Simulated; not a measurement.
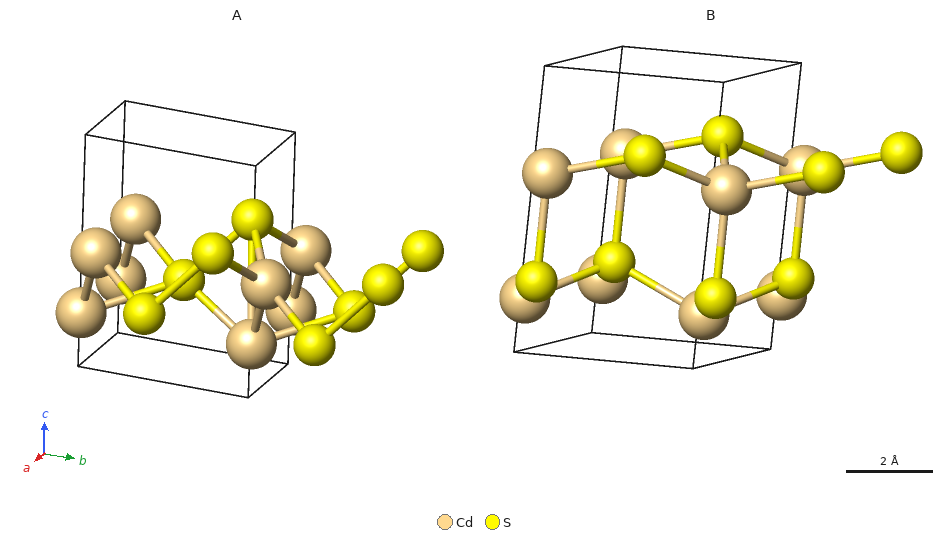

Two geometries of solid CdS (a generated structure, set up in P1) (coarse preliminary run), drawn at one scale. One is the start of a relaxation, the other its converged end. Style: ball-and-stick. Shown: the cell of the calculation, repeated 2 × 2 × 1 with one cell outlined, slightly off an axis.

Theory: DFT PBE, scalar-relativistic, plane waves, PAW. (plane-wave cutoff 420 eV; k-point mesh 4 × 4 × 4; occupations gaussian; smearing width 0.1 eV; no spin polarisation; cell and atoms relaxed; force threshold 0.04 eV/Å; at most 70 steps)

Question: Which one is relaxed?

Answer: Structure B is the relaxed one. The largest moves relative to the cell, 1.11 Å, are those of Cd and S atoms. Largest moves by element: Cd 1.11 Å, S 1.10 Å. The volume changes by +19.7 %, with a = b 4.063 → 4.206 Å (+3.5 %), c 5.414 → 6.806 Å (+25.7 %), α 98.1° → 90.0°, β 98.1° → 90.0°, γ 94.2° → 119.9°. Some distances before and after: Cd–Cd 2.348 → 4.184 Å, S–S 2.348 → 4.175 Å, Cd–S 2.897 → 4.238 Å, Cd–S 3.758 → 2.570 Å. New near contacts form: Cd–S (3.76 → 2.57 Å). Near contacts open: Cd–Cd (2.35 → 4.18 Å), Cd–S (2.90 → 4.24 Å). Bond angles that change, for instance: S–Cd–S 160.0° → 108.9°, Cd–S–Cd 160.0° → 109.2°, S–Cd–S 81.1° → 109.2°. The space group (tolerance 0.01 Å) goes from P1 (No. 1) to Cmc2_1 (No. 36). After 15 accepted moves (17 points after the start) the energy has fallen by 1157 meV per atom. Largest force component: 4.9 eV/Å at the start, 0.0068 eV/Å at the end. Pressure: 21.69 GPa at the start and −0.05 GPa at the end. The SCF was repeated twice at an unchanged geometry on a basis and grid sized afresh for the cell, which shifted the energy by 31.6 meV per atom at most.

Run time: the PBE cell relaxation behind this (4 atoms in its input) took 2.8 min of wall time on one thread of Arm Neoverse V2, with a peak memory of 0.38 GiB. The command was `dft run input.yaml --threads 1 --pin off --max-ram 2560MiB --backend cpu --events-out ev --progress --plain --runs-dir out`. The host was shared, so the time is rough. The program was a development build.
